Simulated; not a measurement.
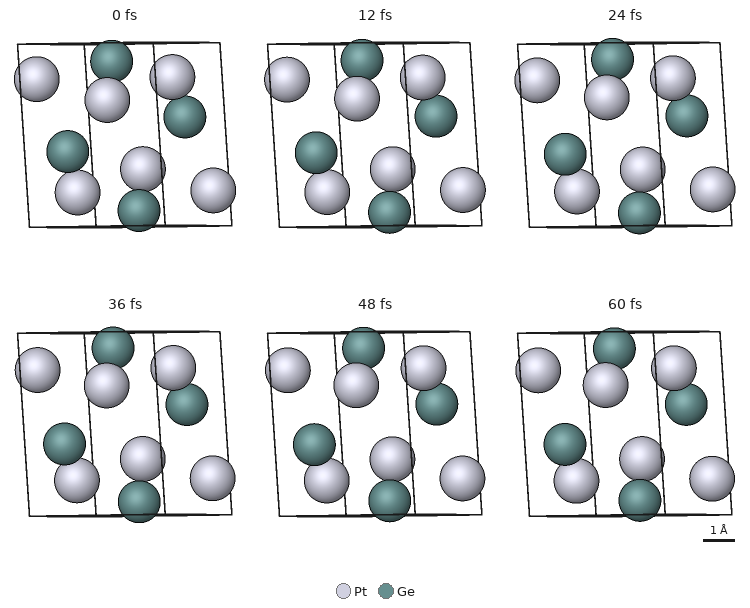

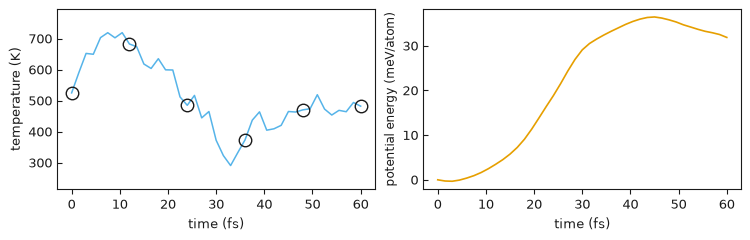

Molecular dynamics of an 8-atom cell of GePt, 60 fs long. Frames and the history of the run. A spheres-only model of the simulation cell, seen from a free direction.

Method: DFT, PAW plane waves, PBE. Set-up: plane-wave cutoff 420 eV; k-point mesh 3 × 4 × 3; Fermi-Dirac smearing 0.05 eV; Langevin thermostat (NVT); set temperature 600 K; time step 1.5 fs.

Input file:
```yaml
crystal:
  lattice:
    - [5.525228, -0.043278, 0.22586]
    - [-0.027977, 3.865016, -0.026155]
    - [0.240275, -0.043043, 6.083513]
  atoms:
    - { symbol: Pt, position: [0.997928, 0.248703, 0.192211] }
    - { symbol: Pt, position: [0.49625, 0.734217, 0.690186] }
    - { symbol: Pt, position: [0.509225, 0.24093, 0.314408] }
    - { symbol: Pt, position: [0.999093, 0.748208, 0.809674] }
    - { symbol: Ge, position: [0.175496, 0.240949, 0.595501] }
    - { symbol: Ge, position: [0.309535, 0.747964, 0.084367] }
    - { symbol: Ge, position: [0.680537, 0.255649, 0.905242] }
    - { symbol: Ge, position: [0.810828, 0.73723, 0.412208] }
kpoints:
  mp_grid: { grid: [3, 4, 3] }
magnetization:
  spin_polarized: false
scf:
  occupations: { method: fermi_dirac, width: 0.05 }
hamiltonian:
  pseudopotentials: { kind: paw }
  xc: pbe
basis:
  ecutwfc: 420
md:
  timestep: 1.5
  n_steps: 40
  ensemble: nvt_langevin
  temperature: 600.0
  initial_velocities: maxwell_boltzmann
  seed: 705374
```

Run as
```bash
dft run input.yaml --threads 2 --pin off --max-ram 2560MiB --backend cpu --events-out ev --progress --plain --runs-dir out
```

Q: What do the frames and curves show?

A: In the second half of the run the atoms are, in the root-mean-square, this far from where they began (common drift taken out): Ge 0.13 Å, Pt 0.11 Å. The run lasts only 60 fs, too short to tell vibration from diffusion. The mean temperature in the second half is 431 K (standard deviation 60 K). The potential energy in the second half lies on average 33.8 meV per atom above the first frame.

Limits of the set-up: the k-point mesh is coarse for a cell with partly filled bands.

The run took 4.1 min on 2 threads of Arm Neoverse V2, with other jobs on the host, peak memory 0.62 GiB.
